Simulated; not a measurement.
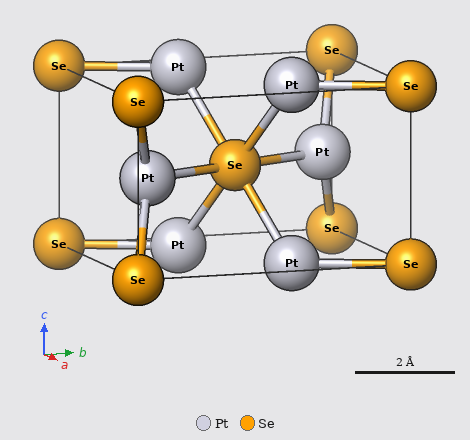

The input geometry (ball-and-stick view of the cell of the calculation, seen slightly off an axis). Near neighbours in the crystal (not all of them lie inside the picture): Pt has 1 Pt at 2.39 Å and 3 Se at 2.42 to 2.44 Å; Se has 6 Pt at 2.42 to 2.44 Å.

**Pt₂Se: single-point calculation**

The run: single-point calculation of Pt₂Se (6 atoms in the cell). Method and program: DFT PBE, scalar-relativistic, plane waves, PAW, spin-polarised.

The structure was made by swapping elements on the sites of another compound; it need not be a known phase. It belongs to a series of runs on one base structure; here: marcasite type (Pnnm, No. 58). Figures and captions count atoms from 1; the log counts them from 0 in places.

## The program's output
```
Engine: dft, x86_64-unknown-linux-gnu
Pseudopotentials: kind: paw
Pseudopotential: Pt, paw, valence charge 18, recommended cutoff 420 eV (normal), Pt.paw
Pseudopotential: Se, paw, valence charge 16, recommended cutoff 420 eV (normal), Se.paw
Functional definition: PBE
  parameter kappa = 0.804
  parameter beta = 0.06672455060314922
  exchange = pbe_x(kappa = kappa, mu = beta*pi^2/3)
  correlation = pbe_c(beta = beta)
Crystal: 6 atoms, lattice volume = 103.241 Å³
Basis set: ecut = 420 eV, 1999 PW (Γ), exchange–correlation on 72×80×50 points (8 copies of the dense FFT grid, shifted against one another)
Bands: 65, of which v1, the nominal top of the filled ones, is band 52 counted from 1 (51 counted from 0)
Symmetry: 8 space group operations
Space group: Pnnm (ITA 58), of the structure as read, at distance tolerance 4.7e-5 Å
Magnetic group: BNS 58.393 (UNI 491), of the structure as read, at distance tolerance 4.7e-5 Å
k-points: 36 of 96
Non-local potential: Pt, projectors of the file, l = 0: 3, l = 1: 2, l = 2: 2, l = 3: 1
Non-local potential: Se, projectors of the file, l = 0: 2, l = 1: 2, l = 2: 3, l = 3: 1
PAW form: soft (Blöchl's): semilocal exchange-correlation on the pseudo side does not see the compensation charge
PAW one-centre angular grid: Pt, 590 points (default); XC on 64 Gauss nodes
PAW one-centre angular grid: Se, 590 points (default); XC on 64 Gauss nodes
Initial density: superposition of atomic densities (chi_scale 0.1, normalization cell)
Starting moments: Σ|m| = 4 μB on 4 of 6 sites
Initial wavefunctions: pseudopotential atomic-orbital guess
Functional: x = pbe(κ = 0.804, μ = 0.2195149727645171), c = pbe(β = 0.06672455060314922)
iter 1 solved again at ethr=2.15e-3 eV; its pass at ethr=3.10e-3 eV (dr2=2.23e0 eV) is discarded
SCF iter   1: F=—  HF=-61026.390752 eV  |F-HF|=—  |Δ(HF+E_count)|=         —  Δρ=5.64e-2 (↑5.64e-2 ↓3.14e-2)  dr2=2.25e0  dr2_m=1.33e0  M=1.059 μB ∫|m|=1.066 μB  β_m=0.30  ethr=2.15e-3  ⟨swp⟩=1.4  Hψ=21324  notcnv=0
preconditioner: auto → Kerker (q_TF=auto, 2.732 Å⁻¹)  [metal: Δε(μ)=0.030 eV  Ē_g=10.079 eV  σ=0.100 eV  W_gap=0.17  n_scr=34 (ndim 8)  ℏωp=26.4 eV  f_vac=0.000  D(μ)=5.49/eV (n_scr^D=50)]
spin=Collinear: Kerker preconditioning applied to the charge; magnetization (m = ρ↑ − ρ↓) channel mixes plain (no charge-response kernel on spin).
SCF iter   2: F=—  HF=-61026.206933 eV  |F-HF|=—  |Δ(HF+E_count)|=   1.84e-1  Δρ=3.98e-2 (↑3.98e-2 ↓2.56e-2)  dr2=8.45e-1  dr2_m=7.88e-1  M=0.800 μB ∫|m|=0.809 μB  β_m=0.30  ethr=2.15e-3  ⟨swp⟩=2.0  Hψ=5545  notcnv=0
SCF iter   3: F=—  HF=-61026.120811 eV  |F-HF|=—  |Δ(HF+E_count)|=   8.61e-2  Δρ=2.41e-2 (↑2.12e-2 ↓2.41e-2)  dr2=7.79e-2  dr2_m=4.60e-1  M=0.612 μB ∫|m|=0.628 μB  β_m=0.30  ethr=8.12e-4  ⟨swp⟩=2.0  Hψ=7046  notcnv=0  defer=239
SCF iter   4: F=—  HF=-61026.178738 eV  |F-HF|=—  |Δ(HF+E_count)|=   5.79e-2  Δρ=1.67e-2 (↑1.65e-2 ↓1.67e-2)  dr2=3.07e-3  dr2_m=2.61e-1  M=0.504 μB ∫|m|=0.521 μB  β_m=0.30  ethr=7.49e-5  ⟨swp⟩=2.2  Hψ=7308  notcnv=0  defer=438
SCF iter   5: F=—  HF=-61026.212557 eV  |F-HF|=—  |Δ(HF+E_count)|=   3.38e-2  Δρ=1.27e-2 (↑1.27e-2 ↓1.26e-2)  dr2=9.47e-4  dr2_m=1.51e-1  M=0.411 μB ∫|m|=0.427 μB  β_m=0.30  ethr=2.95e-6  ⟨swp⟩=2.0  Hψ=6817  notcnv=0  defer=438
SCF iter   6: F=—  HF=-61026.233653 eV  |F-HF|=—  |Δ(HF+E_count)|=   2.11e-2  Δρ=9.81e-3 (↑9.81e-3 ↓9.56e-3)  dr2=2.30e-4  dr2_m=8.87e-2  M=0.334 μB ∫|m|=0.349 μB  β_m=0.30  ethr=9.11e-7  ⟨swp⟩=2.0  Hψ=7993  notcnv=0  defer=438
SCF iter   7: F=—  HF=-61026.245919 eV  |F-HF|=—  |Δ(HF+E_count)|=   1.23e-2  Δρ=7.47e-3 (↑7.45e-3 ↓7.47e-3)  dr2=5.00e-5  dr2_m=5.27e-2  M=0.271 μB ∫|m|=0.284 μB  β_m=0.30  ethr=2.21e-7  ⟨swp⟩=2.0  Hψ=7282  notcnv=0  defer=438
Mixer restart at iter 7: flushing history
spin-set hold released at iteration 7 (site moments contracting): the magnetisation degrees of freedom join the quasi-Newton model from the next iteration; the mixer history was flushed
SCF iter   8: F=—  HF=-61026.253597 eV  |F-HF|=—  |Δ(HF+E_count)|=   7.68e-3  Δρ=5.79e-3 (↑5.77e-3 ↓5.79e-3)  dr2=3.77e-5  dr2_m=3.16e-2  M=0.219 μB ∫|m|=0.232 μB  β_m=0.64  ethr=4.81e-8  ⟨swp⟩=2.5  Hψ=8491  notcnv=0  defer=438
SCF iter   9: F=—  HF=-61026.266386 eV  |F-HF|=—  |Δ(HF+E_count)|=   1.28e-2  Δρ=4.68e-4 (↑4.61e-4 ↓4.68e-4)  dr2=5.35e-6  dr2_m=2.03e-4  M=0.030 μB ∫|m|=0.036 μB  β_m=0.82  ethr=3.62e-8  ⟨swp⟩=3.0  Hψ=9767  notcnv=0  defer=438
SCF iter  10: F=—  HF=-61026.266618 eV  |F-HF|=—  |Δ(HF+E_count)|=   2.31e-4  Δρ=1.68e-4 (↑1.68e-4 ↓1.61e-4)  dr2=1.63e-6  dr2_m=2.53e-5  M=0.011 μB ∫|m|=0.013 μB  β_m=0.91  ethr=5.15e-9  ⟨swp⟩=3.0  Hψ=9369  notcnv=0  defer=438
SCF iter  11: F=—  HF=-61026.266652 eV  |F-HF|=—  |Δ(HF+E_count)|=   3.42e-5  Δρ=3.30e-5 (↑2.67e-5 ↓3.30e-5)  dr2=1.93e-6  dr2_m=5.84e-7  M=0.001 μB ∫|m|=0.002 μB  β_m=0.76  ethr=1.57e-9  ⟨swp⟩=3.0  Hψ=9784  notcnv=0  defer=438
iter 12 did not close the SCF: its close was put off for a magnetic moment that had not settled (scf_convergence_deferred on its scf_iter line)
SCF iter  12: F=-61026.266650 eV  HF=-61026.266650 eV  |F-HF|=1.45e-7  |Δ(HF+E_count)|=   2.16e-6  Δρ=1.07e-5 (↑1.05e-5 ↓1.07e-5)  dr2=6.35e-8  dr2_m=9.72e-8  M=0.000 μB ∫|m|=0.001 μB  β_m=0.88  ethr=9.62e-11  ⟨swp⟩=7.8  Hψ=22060  notcnv=0
iter 13 did not close the SCF: its close was put off for a magnetic moment that had not settled (scf_convergence_deferred on its scf_iter line)
SCF iter  13: F=-61026.266650 eV  HF=-61026.266650 eV  |F-HF|=8.73e-11  |Δ(HF+E_count)|=   2.25e-7  Δρ=1.27e-6 (↑1.19e-6 ↓1.27e-6)  dr2=9.00e-9  dr2_m=3.82e-10  M=-0.000 μB ∫|m|=0.000 μB  β_m=0.94  ethr=6.10e-11  ⟨swp⟩=2.0  Hψ=16483  notcnv=0
SCF iter  14: F=-61026.266650 eV  HF=-61026.266650 eV  |F-HF|=5.82e-11  |Δ(HF+E_count)|=   1.57e-9  Δρ=5.13e-7 (↑4.87e-7 ↓5.13e-7)  dr2=1.64e-9  dr2_m=4.67e-11  M=-0.000 μB ∫|m|=0.000 μB  ethr=8.65e-12  ⟨swp⟩=1.1  Hψ=10969  notcnv=0
WARN: the starting moments were not kept: the SCF closed with an absolute magnetisation of 1.5e-5 μB, where they sum to 4 μB in size (4 sites). That is at most 0.1 of that sum. Measured as dr2_m measures the in/out step, that magnetisation stands 1.7e-11 eV from none, at or under the dr2_threshold of 1.0e-7 eV: it is no larger than a step whose dr2_m would equal this threshold. The system may hold no moment; this SCF shows only that its start led to no more than that. To try another start: raise the starting moments (crystal.atoms[].spin, magnetization.per_species, magnetization.initial_magnetization, or on a non-collinear deck that types none of these the spinor_matrix: blocks that start its atoms; where the total moment is fixed, keep their sum and leave initial_magnetization as it is; typed ones take the place of any that the run laid by itself, positive ones on a crystal's lanthanoids without a Hubbard term where scf.initial_density.shell_occupations: [] is typed) or, if the notice of its spin-set hold's release reads "site moments contracting" or "site moments show no strong build", lengthen the hold (scf.mixing.spin_hold: { on: { confirm: 4 } }). Each may lead to a state that holds a moment. A second SCF, from the converged charge density, with the starting moments and any scf.initial_density.shell_occupations laid on it anew, would have followed, and was not run: the deck does not ask for one (magnetization.retry_lost_moments is false, the default). To let it run, set magnetization.retry_lost_moments: true and run the deck again, where that key's refused combinations let it; where memory then withholds it, that run's warning says so.
SCF 1 converged in 14 iterations: F = -61026.266650 eV  dr2 = 1.64e-9
  greatest PAW one-centre occupation: 1.000 electrons in one spin orbital (limit 2), on the Pt atom at site 3 (counted from 0), in its partial waves of l = 0
```

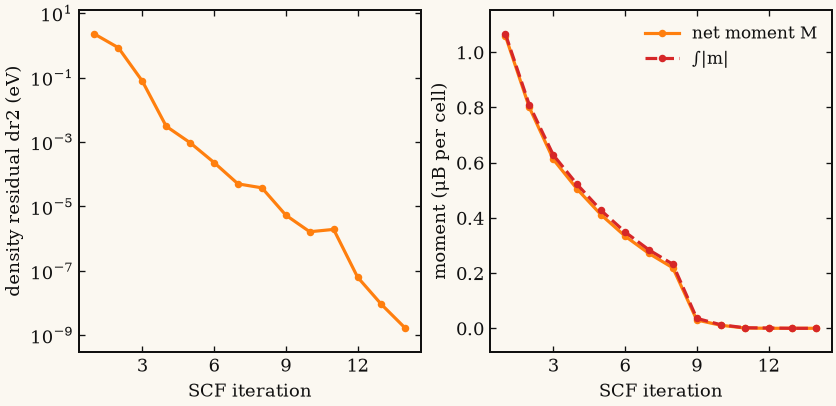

Convergence of the self-consistent field: density residual dr2 and magnetic moment against the SCF iteration. The residual falls almost steadily, with no more than small rises. The net moment goes from 1.1 to 0.0 μB per cell, and ∫|m| falls to zero.

```
SCF converged after 14 iterations
Magnetization: -0.0000 μB (52.0000 up, 52.0000 down)
Absolute magnetization: 0.0000 μB (∫|ρ↑−ρ↓|, with the PAW one-centre terms)
Spin contamination: 0.0000 ħ² per cell (⟨S²⟩ above its minimum at these occupations)
Per-site moments (μB) at R_I (Å): [(-1.3403232791982487e-6, 0.9879284175101143), (-1.3403232796129215e-6, 0.9879284175101143), (-1.3403232794458571e-6, 0.9879284175101141), (-1.3403232791836015e-6, 0.9879284175101141), (-7.691298267335562e-7, 0.9987675688521074), (-7.691298265487503e-7, 0.9987675688521077)]
Free energy (F): -61026.266650 eV
Harris-Foulkes:  -61026.266650 eV  (|F-HF|=5.82e-11)
Internal energy: -61026.242115 eV  (E = F + TS)
E sigma→0 (E₀):  -61026.254382 eV
Entropy (-TS):   -0.024535 eV (-4.089 meV/atom)
Fermi energy:    18.562090 eV
--- Per-component energies (eV) ---
  E_band       = -1382.742813
  E_kinetic    = 2814.182369
  E_local      = -11355.946184  (includes V_loc(G=0)·N_el)
  E_nonlocal   = -375.445289
  E_hartree    = 4843.259470
  E_xc         = -1261.173541
  E_vxc        = -1415.411745  (∫ρ·V_xc dr)
  E_paw        = -41650.808307  (= ΣΔE_a)
  E_vpaw       = -736.642043  (= ΣTr[D̂ρ^β])
  E_aug_tail   = -0.000366  (compensation charges beyond the density's cutoff)
  E_ewald      = -14040.310267
  E_smearing   = -0.024535  (= −TS)
  E_closure    = 0.000000  (closes the sum)
  Σ components = -61026.266650   (vs F -61026.266650, Δ=0.00e0)
--- Forces (eV/Å), atoms counted from 1 ---
  atom   1  Pt     1.63809987    -2.03938593     0.00000000
  atom   2  Pt    -1.63809987     2.03938593     0.00000000
  atom   3  Pt     1.63809987     2.03938593     0.00000000
  atom   4  Pt    -1.63809987    -2.03938593     0.00000000
  atom   5  Se     0.00000000     0.00000000     0.00000000
  atom   6  Se     0.00000000     0.00000000     0.00000000
  max |Σ_I F_I| component: 2.22e-16 eV/Å
--- Stress (GPa, compression-positive) ---
       29.778271       0.000000       0.000000
        0.000000      30.068001       0.000000
        0.000000       0.000000      22.594176
  P = ⅓ Tr σ = 27.4801 GPa (274.801 kbar)
--- Band table (eV; the first three rows and the last of 72) ---
  k-point 0 ↑: bands = ["-79.9923", "-79.9907", "-79.9500", "-79.9496", "-34.5706", "-34.5483", "-34.3828", "-34.3751", "-34.3470", "-34.3323", "-34.2506", "-34.2307", "-34.1899", "-34.1850", "-33.9951", "-33.9950", "-31.3157", "-31.3054", "-31.3042", "-31.3042", "-31.2994", "-31.2983", "-31.2945", "-31.2935", "-31.2918", "-31.2916", "2.0874", "3.0885", "10.5550", "10.7408", "11.3584", "11.6765", "12.4414", "12.6048", "12.6874", "13.1094", "13.6967", "14.1712", "14.3940", "14.4502", "14.5028", "14.8454", "15.0540", "15.5074", "15.7787", "16.0934", "16.2787", "16.6842", "17.0584", "17.4665", "17.6285", "17.6844", "17.7317", "19.8193", "20.4500", "20.9320", "21.2994", "24.9950", "25.5079", "25.6916", "26.7780", "26.9437", "27.2362", "27.3163", "29.1035"]
  k-point 1 ↑: bands = ["-79.9922", "-79.9908", "-79.9500", "-79.9496", "-34.5686", "-34.5494", "-34.3830", "-34.3763", "-34.3454", "-34.3326", "-34.2522", "-34.2351", "-34.1901", "-34.1857", "-33.9954", "-33.9952", "-31.3150", "-31.3054", "-31.3050", "-31.3042", "-31.3001", "-31.2990", "-31.2943", "-31.2934", "-31.2917", "-31.2916", "2.2553", "3.1363", "10.7700", "10.9025", "10.9729", "11.7547", "11.8163", "12.3444", "12.9095", "13.2082", "13.9165", "14.0819", "14.0929", "14.4384", "14.7208", "14.7890", "15.1454", "15.2613", "15.8602", "16.4872", "16.5507", "16.6821", "17.1524", "17.2580", "17.5514", "18.0744", "18.0771", "19.5960", "20.2989", "20.5759", "22.0979", "24.6766", "25.2359", "25.8527", "25.9420", "26.1441", "27.3563", "27.3914", "27.5340"]
  k-point 2 ↑: bands = ["-79.9918", "-79.9910", "-79.9498", "-79.9496", "-34.5636", "-34.5526", "-34.3830", "-34.3790", "-34.3416", "-34.3341", "-34.2547", "-34.2449", "-34.1902", "-34.1875", "-33.9959", "-33.9957", "-31.3129", "-31.3072", "-31.3052", "-31.3042", "-31.3014", "-31.3005", "-31.2939", "-31.2934", "-31.2914", "-31.2914", "2.6628", "3.1900", "10.2783", "10.7486", "11.2804", "11.4795", "11.8770", "12.1062", "13.0521", "13.2117", "13.6793", "13.8062", "13.9115", "14.3298", "14.9108", "15.3280", "15.3565", "15.6942", "15.9630", "16.3185", "16.4509", "16.7042", "17.4387", "17.7264", "18.1123", "18.6435", "18.7343", "18.8980", "19.4879", "20.3167", "22.5957", "23.4292", "23.4513", "24.2066", "24.8710", "26.1728", "27.2542", "27.3272", "28.8019"]
  k-point 35 ↓: bands = ["-79.9907", "-79.9907", "-79.9503", "-79.9503", "-34.5522", "-34.5522", "-34.4044", "-34.4044", "-34.3188", "-34.3188", "-34.2468", "-34.2468", "-34.1946", "-34.1946", "-33.9979", "-33.9979", "-31.3101", "-31.3101", "-31.3049", "-31.3049", "-31.3016", "-31.3016", "-31.2935", "-31.2935", "-31.2913", "-31.2913", "3.0797", "3.0797", "10.5773", "10.5773", "10.8922", "10.8922", "12.2356", "12.2356", "12.9746", "12.9746", "13.6236", "13.6236", "14.8933", "14.8933", "15.2712", "15.2712", "15.9243", "15.9243", "16.2105", "16.2105", "16.5065", "16.5065", "17.0995", "17.0995", "17.2455", "17.2455", "18.2328", "18.2328", "20.2510", "20.2510", "22.7250", "22.7250", "24.7835", "24.7835", "25.2751", "25.2751", "28.8646", "28.8646", "29.1254"]
--- Löwdin populations: 6 sites ---
  site symbol       q [e]    m [muB]
     0     Pt     17.8606    -0.0000
     1     Pt     17.8606    -0.0000
     2     Pt     17.8606    -0.0000
     3     Pt     17.8606    -0.0000
     4     Se     15.9256    -0.0000
     5     Se     15.9256    -0.0000
  spilling = 0.006791 (of n_electrons = 104.000000)
```

## File populations.tsv
```
# site	symbol	l	j	q_up	q_dn
# orbitals = lowdin
# n_electrons = 104.000000
# spilling = 0.006791
0	Pt	0_5S	-	0.991838	0.991838
0	Pt	0_6S	-	0.428253	0.428253
0	Pt	1_5P	-	2.996125	2.996126
0	Pt	2_5D	-	4.514091	4.514092
1	Pt	0_5S	-	0.991838	0.991838
1	Pt	0_6S	-	0.428253	0.428253
1	Pt	1_5P	-	2.996125	2.996126
1	Pt	2_5D	-	4.514091	4.514092
2	Pt	0_5S	-	0.991838	0.991838
2	Pt	0_6S	-	0.428253	0.428253
2	Pt	1_5P	-	2.996125	2.996126
2	Pt	2_5D	-	4.514091	4.514092
3	Pt	0_5S	-	0.991838	0.991838
3	Pt	0_6S	-	0.428253	0.428253
3	Pt	1_5P	-	2.996125	2.996126
3	Pt	2_5D	-	4.514091	4.514092
4	Se	0_4S	-	0.914465	0.914465
4	Se	1_4P	-	2.048421	2.048422
4	Se	2_3D	-	4.999935	4.999935
5	Se	0_4S	-	0.914465	0.914465
5	Se	1_4P	-	2.048421	2.048422
5	Se	2_3D	-	4.999935	4.999935
```

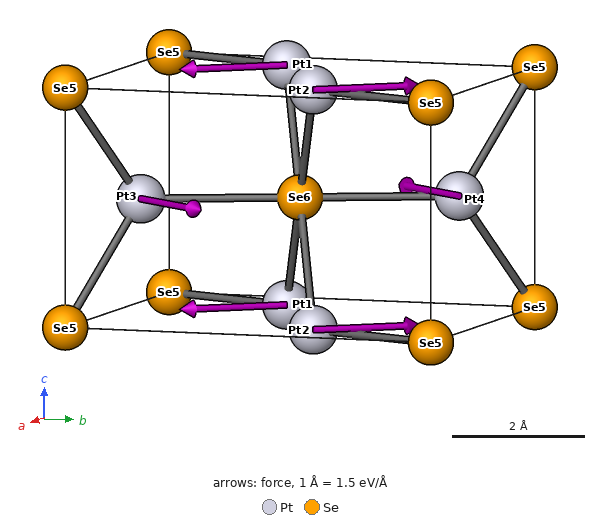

Forces on the atoms as pink arrows (ball-and-stick view of the cell of the calculation, seen slightly off an axis; atoms are numbered from 1 in the order of the input). The largest act on all 4 Pt atoms (2.62 eV/Å). The geometry is not a stationary point of this energy.

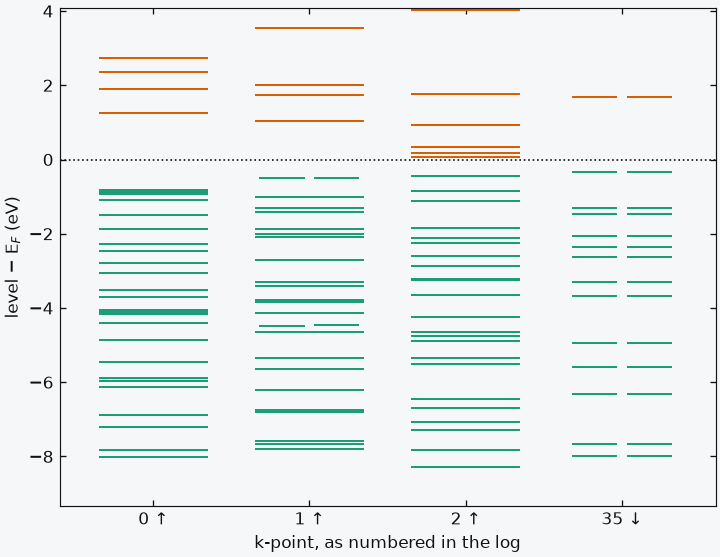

Kohn–Sham levels near the Fermi level (dotted) at the few k-points that the log prints; levels within 0.02 eV of each other stand side by side. The system is metallic on the full mesh.

The run was set up as follows.

## The input
```yaml
crystal:
  lattice:
    - [4.8062210766, 0.0, 0.0]
    - [0.0, 5.8659557333, 0.0]
    - [0.0, 0.0, 3.6619239198]
  atoms:
    - { symbol: Pt, position: [0.2004, 0.3787, 0.0], spin: 1.0 }
    - { symbol: Pt, position: [0.7996, 0.6213, 0.0], spin: 1.0 }
    - { symbol: Pt, position: [0.7004, 0.1213, 0.5], spin: 1.0 }
    - { symbol: Pt, position: [0.2996, 0.8787, 0.5], spin: 1.0 }
    - { symbol: Se, position: [0.0, 0.0, 0.0] }
    - { symbol: Se, position: [0.5, 0.5, 0.5] }
basis:
  ecutwfc: 420
kpoints:
  mp_grid: { grid: [4, 4, 6] }
hamiltonian:
  xc: pbe
scf:
  occupations: { method: gaussian, width: 0.1 }
  lower_state_search: "off"
output:
  forces: true
  stress: true
  eigenvalues: true
  populations: true
magnetization:
  spin_polarized: true
```

Run as:
```bash
dft run input.yaml --threads 1 --pin off --max-ram 2560MiB --backend cpu --events-out ev --progress --plain --runs-dir out
```

## Key numbers

| quantity | value |
| --- | --- |
| outcome | converged |
| space group (tolerance 0.01 Å) | Pnnm (58) |
| electrons treated | 104 |
| free energy | −61026.2666 eV |
| Fermi energy | 18.562 eV |
| gap on the k-point mesh | none (metallic) |
| net moment of the cell | 0.00 μB |
| integrated absolute moment | 0.00 μB |
| pressure | 27.48 GPa |
| largest force (length of the vector) | 2.616 eV/Å |
| hardware | 1 thread of Intel Xeon @ 2.50GHz (Skylake/Cascade Lake), 192 GiB of memory available, shared host |
| wall time | 61 s |
| peak memory | 0.66 GiB |

Warnings of the run: starting moments were lost or changed. Spin–orbit coupling is left out, which matters for Pt. The cell is under a pressure of 27 GPa at this level, so it is not at its volume of zero pressure.
